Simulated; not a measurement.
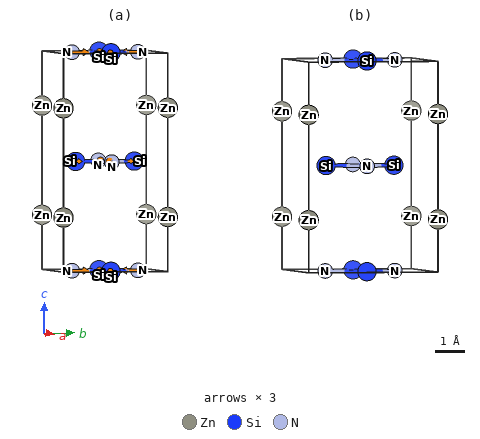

The structure of crystalline ZnSi₂N₂ (a generated structure, set up in P4_2/mmc) (coarse preliminary run) before (left) and after (right) a relaxation, at one scale. The orange arrows give the displacements (the part carried along by the change of the cell is left out), magnified 3 times.

Style: ball-and-stick. Shown: the cell of the calculation, from a free direction.

Method: DFT PBE, scalar-relativistic, plane waves, PAW. Settings: plane-wave cutoff 420 eV; k-point mesh 6 × 6 × 2; occupations gaussian; smearing width 0.1 eV; no spin polarisation; cell and atoms relaxed; force threshold 0.04 eV/Å; at most 70 steps.

Summarise the run.

The largest moves relative to the cell, 0.22 Å, are those of N atoms. Largest moves by element: N 0.22 Å, Si 0.09 Å. Zn stays in place. The drawn cell changes as follows: a = b 3.727 → 4.620 Å (+24.0 %), c 7.648 → 7.377 Å (−3.5 %); the volume changes by +48.2 %. Among the contacts that change: N–N 1.376 → 2.136 Å, Si–Si 1.632 → 2.198 Å, Si–Si 2.095 → 2.421 Å, N–Si 1.574 → 1.735 Å. Near contacts open: N–N (1.38 → 2.14 Å). Bond angles that change, for instance: N–Si–N 96.6° → 91.5°, Si–N–Si 83.4° → 88.5°, Si–Si–N 131.7° → 134.3°. The space group stays P4_2/mmc (No. 131). After 12 accepted moves (14 points after the start) the energy has fallen by 16.371 eV per cell of the calculation. Largest force component: 12 eV/Å at the start, 0.015 eV/Å at the end. The pressure goes from 98.68 to 0.01 GPa. The SCF was repeated twice at an unchanged geometry on a basis and grid sized afresh for the cell, which shifted the energy by 0.752 eV per cell of the calculation at most. The run took 2.5 min on 1 thread of Intel(R) Xeon(R) Processor @ 2.70GHz, on a shared host, peak memory 0.47 GiB.

Limits of the set-up: the k-point mesh may be coarse for a cell with partly filled bands.
